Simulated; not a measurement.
System: diamond-type Si, space group Fd-3m, 2 atoms in the primitive cell, relaxed with r2SCAN; unstrained, cubic a = 5.444 Å. The cell is strained along x with the other two lengths held; symmetry fixes the atoms. Points keep the names of the unstrained cell; those that the strain makes unlike carry their directions on the cubic axes x, y, z. r2SCAN, built-in PAW set, no spin polarisation, no spin-orbit coupling, 8×8×8 k mesh, 500 eV cutoff, fixed occupations.

At 0 % the lowest conduction levels at the points plotted lie 0.92 eV (X [010]/[001]), 0.92 eV (X [100]) and 2.74 eV (Γ) above the valence top at Γ.

> How does each level move from −1.97 % to +4 %?

X [010]/[001] goes from 0.84 through a maximum of 0.92 eV near 0 % to 0.78 eV, X [100] rises by 0.44 eV and Γ goes from 2.60 through a maximum of 2.74 eV near 0 % to 2.57 eV. Unstrained, the X points are equivalent. At +4 % the lowest conduction level is 0.78 eV at X [010]/[001] and 1.11 eV at X [100] above the valence top, a splitting of 0.32 eV, or 81 meV for each 1 % of strain on average.

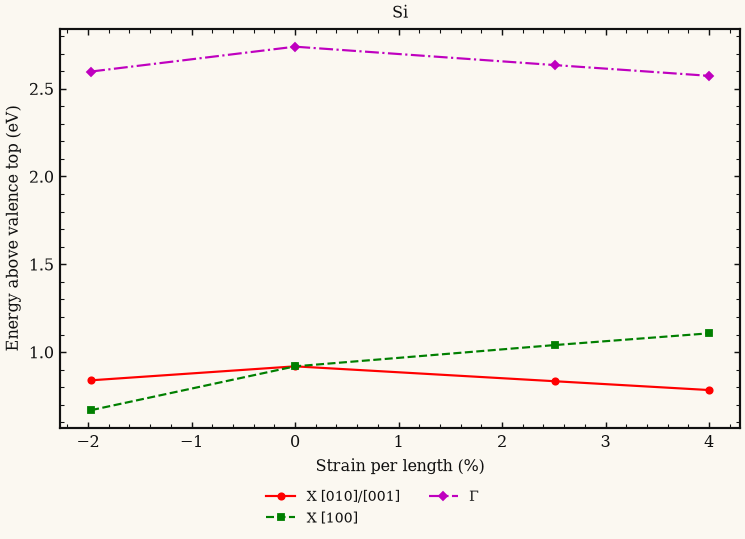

Lowest conduction level at each named k point, counted from the valence-band top at Γ.

| strain | X [010]/[001] (eV) | X [100] (eV) | Γ (eV) |
| --- | --- | --- | --- |
| −1.97 % | 0.84 | 0.67 | 2.60 |
| 0 % | 0.92 | 0.92 | 2.74 |
| +2.51 % | 0.83 | 1.04 | 2.63 |
| +4 % | 0.78 | 1.11 | 2.57 |

The smallest gap over all k points computed is 0.55, 0.77, 0.68 and 0.62 eV in turn; it lies up to 0.17 eV under the lowest value plotted. The strain splits the threefold valence top at Γ, and levels count from its highest part. The PAW data sets were made with another functional. LDA, GGA and most meta-GGA functionals understate gaps. The cell was built by a generator and needn't be a form met in nature.

Cost: 4 timed runs behind this (r2SCAN single point; inputs of 2 atoms) took 1 to 1.8 s of wall time each, on 2 to 4 threads of AMD EPYC 7R13 (Zen 3) or Intel Xeon at 2.7 GHz (where recorded). Launch command of the longest: `dft run input.yaml --threads 4 --pin off --max-ram 4608MiB --backend cpu --events-out ev --progress --plain --runs-dir out`. Some hosts were shared, and the program was a development build.
